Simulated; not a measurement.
Here is a crystal structure:

```xyz
2
Lattice="3.5016 0.0000 0.0000 0.0000 3.5016 0.0000 0.0000 0.0000 3.5016" Properties=species:S:1:pos:R:3 pbc="T T T"
Yb    0.0000    0.0000    0.0000
Zn    1.7508    1.7508    1.7508
```

### Say what kind of structure these coordinates give.

It has the composition YbZn. The symmetry is that of Pm-3m (No. 221), on a primitive cubic lattice. This arrangement goes by the name caesium chloride (CsCl, B2) type. Atoms per cell: 2 (1 Yb, 1 Zn). Each Yb has eight Zn in a cubic arrangement at 3.03 Å. Zn is linked to eight Yb in a cubic arrangement at 3.03 Å. The bonds build a three-dimensional framework.

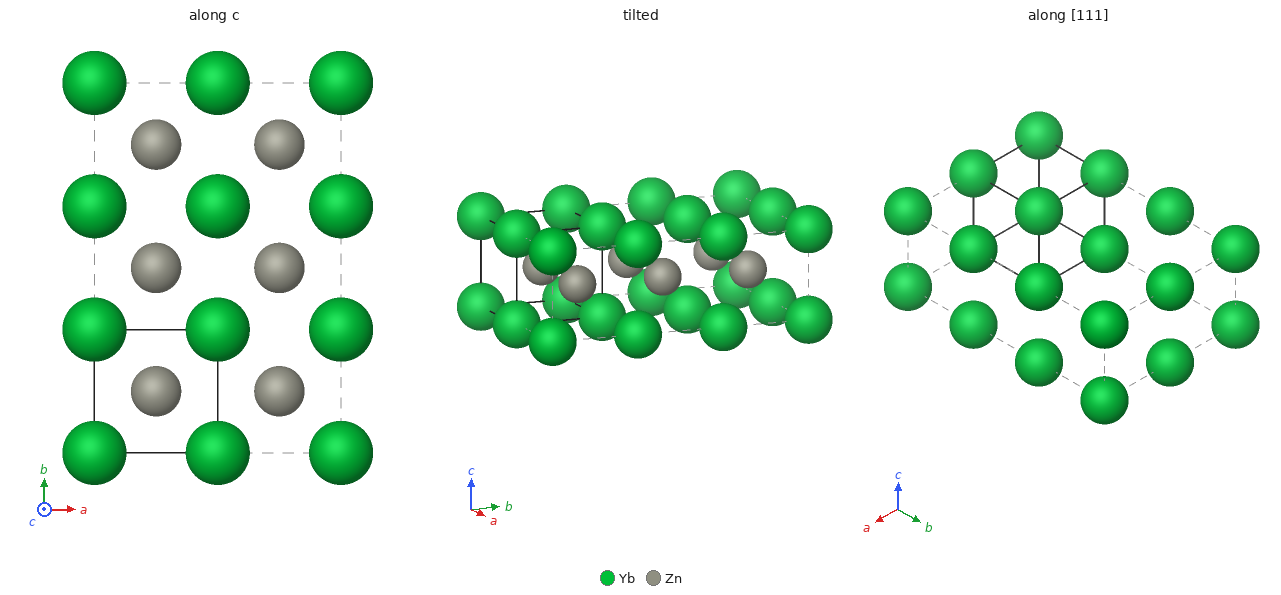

Spheres-only representation of a periodic structure, projected along the c axis, slightly off an axis and along [111]. The picture spans 2×3×1 cells, one conventional unit cell being drawn with solid lines. Colours: ytterbium green, zinc grey.

It derives from a structure type known for this compound. The cell was then set to another volume. It was the input of a calculation with the program.

Time and hardware: the PBEsol single point behind this (2 atoms in its input) took 0.65 s of wall time on 8 threads of Intel Xeon 6975P-C (Granite Rapids), with a peak memory of 0.47 GiB. The host was shared, and the program was a development build.
